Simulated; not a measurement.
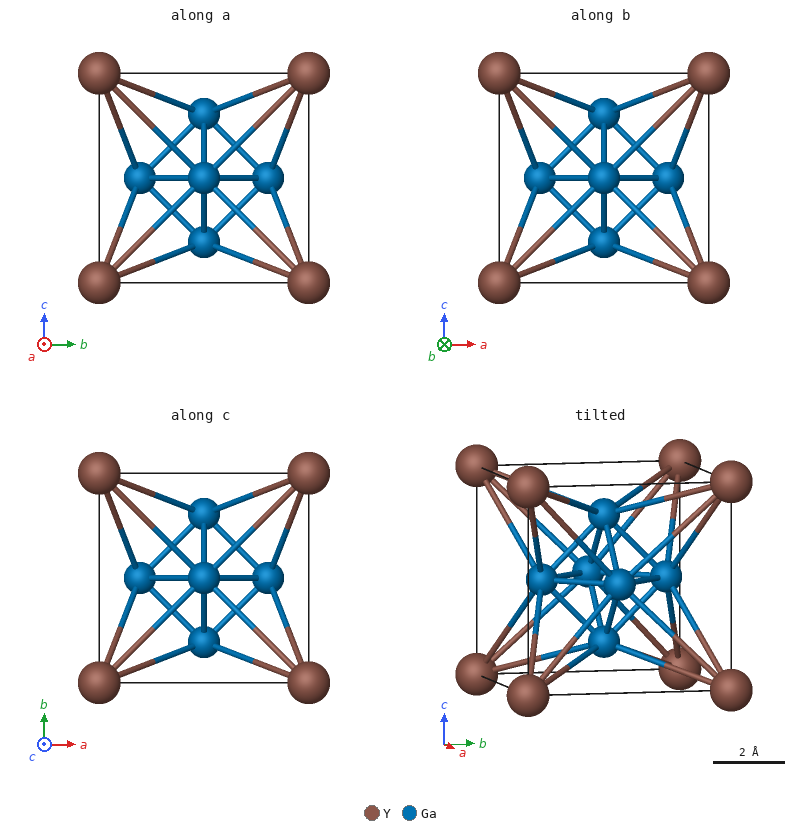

View along the a axis, along the b axis, along the c axis and slightly off an axis, drawn as a ball-and-stick model. One conventional unit cell is framed, with atoms on its boundary repeated.

Lattice parameters: a = 5.9412 Å, b = 5.9412 Å, c = 5.9412 Å, α = 90.000°, β = 90.000°, γ = 90.000°.

### Record the structure as a CIF with its space group and independent sites, with free fractional coordinates to two decimals.

```cif
data_structure
_symmetry_space_group_name_H-M 'P m -3 m'
_symmetry_Int_Tables_number 221
_cell_length_a 5.9412
_cell_length_b 5.9412
_cell_length_c 5.9412
_cell_angle_alpha 90.000
_cell_angle_beta 90.000
_cell_angle_gamma 90.000
_cell_volume 209.71
loop_
_atom_site_label
_atom_site_type_symbol
_atom_site_symmetry_multiplicity
_atom_site_Wyckoff_symbol
_atom_site_fract_x
_atom_site_fract_y
_atom_site_fract_z
_atom_site_occupancy
Y1 Y 1 a 0.00 0.00 0.00 1
Ga1 Ga 6 f 0.50 0.50 0.19 1
```

The model was built from a structure type filled with these elements by a generator (whether the compound takes this form wasn't checked). What is shown is the relaxed result from DFT PBE, scalar-relativistic, plane waves, PAW.

The PBE cell relaxation behind this (7 atoms in its input) took 71 s (wall time) on one thread of Arm Neoverse V1, with a peak memory of 0.52 GiB. Command: `dft run input.yaml --threads 1 --pin off --max-ram 2560MiB --backend cpu --events-out ev --progress --plain --runs-dir out`. The host was shared, so the time is rough. The program was a development build.
